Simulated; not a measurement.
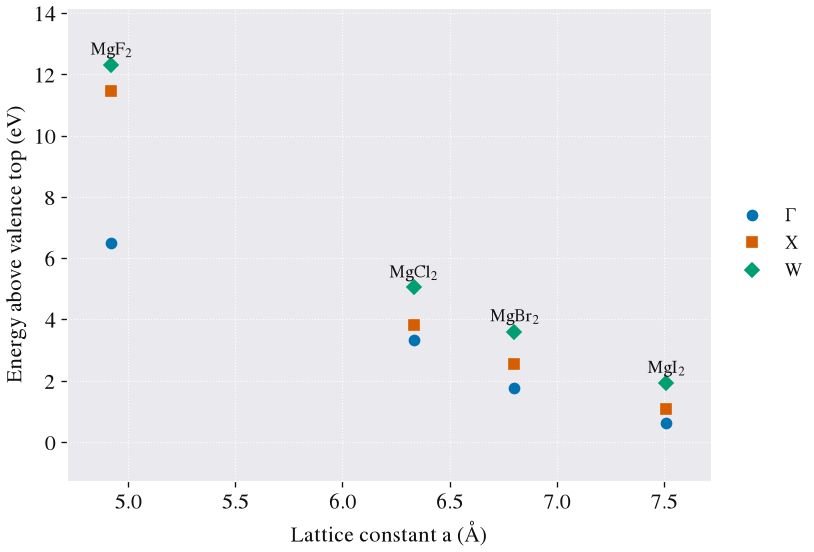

Lowest conduction level at each named k point, counted from the valence-band top at X, for four fluorite-type crystals against the lattice constant, each in a cell relaxed with r2SCAN. All by the program with PBE, without spin-orbit coupling, no moments; potentials: built-in PAW set.

Question: How does the value at Γ change from F to I?

Answer: MgF₂ 6.50, MgCl₂ 3.33, MgBr₂ 1.78 and MgI₂ 0.61 eV: it falls at each step to the heavier element.

Question: With the valence top at X, which of these have their lowest conduction level there too?

Answer: Not one of them; MgF₂ has it at Γ, MgCl₂ has it at Γ, MgBr₂ has it at Γ and MgI₂ has it at Γ.

```
compound  a (Å)    k mesh  Γ (eV)  X (eV)  W (eV)
    MgF₂  4.923  10×10×10    6.50   11.47   12.30
   MgCl₂  6.333     8×8×8    3.33    3.83    5.04
   MgBr₂  6.803     6×6×6    1.78    2.55    3.60
    MgI₂  7.511     6×6×6    0.61    1.08    1.92
```

LDA, GGA and most meta-GGA functionals understate gaps. Spin-orbit coupling is left out, which matters for I and Br. The usual form of MgF2 is rutile. The usual form of MgCl2 is layered (CdCl2-type). The usual form of MgBr2 is the layered CdI2 type. The usual form of MgI2 is the layered CdI2 type.

Wall-clock times with 3 atoms in the input: PBE single point (2 runs), 0.58 to 1.8 s each on 2 to 4 threads; PBE band structure (2 runs), 1.4 s each on 2 threads. They ran on Arm Neoverse V1 or Arm Neoverse V2. Each time covers all that its run computed. The hosts were shared, so the times are rough. The program was a development build.
